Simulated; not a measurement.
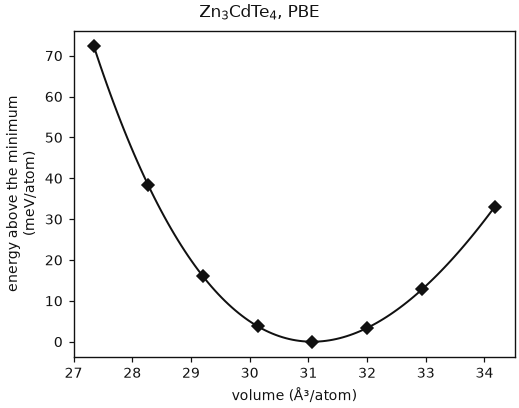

The plot gives the computed energy above the minimum against volume for Zn₃CdTe₄, space group Pmm2 (No. 25) (cell built by us, not taken from a database).

Structure:
```
CELL_PARAMETERS angstrom
4.43807 0.00000 0.00000
0.00000 8.89850 0.00000
0.00000 0.00000 6.29377
ATOMIC_POSITIONS crystal
Zn 0.00000 0.75819 0.00030
Zn 0.50000 0.00000 0.50089
Zn 0.00000 0.24181 0.00030
Cd 0.50000 0.50000 0.50080
Te 0.50000 0.76198 0.75948
Te 0.00000 0.00000 0.25757
Te 0.50000 0.23802 0.75948
Te 0.00000 0.50000 0.22118
```

Computed with an electronic-structure code: third-order Birch-Murnaghan fit to density functional energies at scaled volumes of the given relaxed cell, shape and atoms relaxed at each volume (as far as symmetry leaves them free); energies count from the fitted minimum; plane waves with PAW datasets, Γ-centred k mesh. Level: PBE, no spin polarisation.

```tsv
setting	value
wave cutoff	420 eV
k mesh	6×4×4
occupations	Gaussian
smearing width	0.02 eV
```

From this curve and the settings, what does the calculation give for the pressure and gap on the k mesh at the same points?

The pressure falls from 7.03 GPa at volume 27.341 Å³/atom to −3.11 GPa at 34.176 Å³/atom, and changes sign near 31.1 Å³/atom. The gap on the k mesh stays open and runs from 1.399 eV at volume 27.341 Å³/atom to 0.516 eV at 34.176 Å³/atom.

| volume (Å³/atom) | pressure (GPa) | gap on the k mesh (eV) |
| --- | --- | --- |
| 27.341 | 7.03 | 1.399 |
| 28.273 | 4.80 | 1.256 |
| 29.205 | 2.92 | 1.121 |
| 30.137 | 1.33 | 0.993 |
| 31.069 | 0.00 | 0.872 |
| 32.001 | −1.13 | 0.757 |
| 32.933 | −2.08 | 0.650 |
| 34.176 | −3.11 | 0.516 |

Wall times with 8 atoms in the input, where recorded: PBE cell relaxation, 20 s; PBE fixed-volume relaxation (7 runs), 27 to 35 s each. They ran on 4 threads of Intel Xeon 6975P-C (Granite Rapids). Launch command: `dft run input.yaml --threads 4 --pin off --max-ram 8192MiB --backend cpu --events-out ev --progress --plain --runs-dir out`. The times give a sense of scale, and aren't a controlled comparison. The hosts were shared with other jobs. The program was a development build.
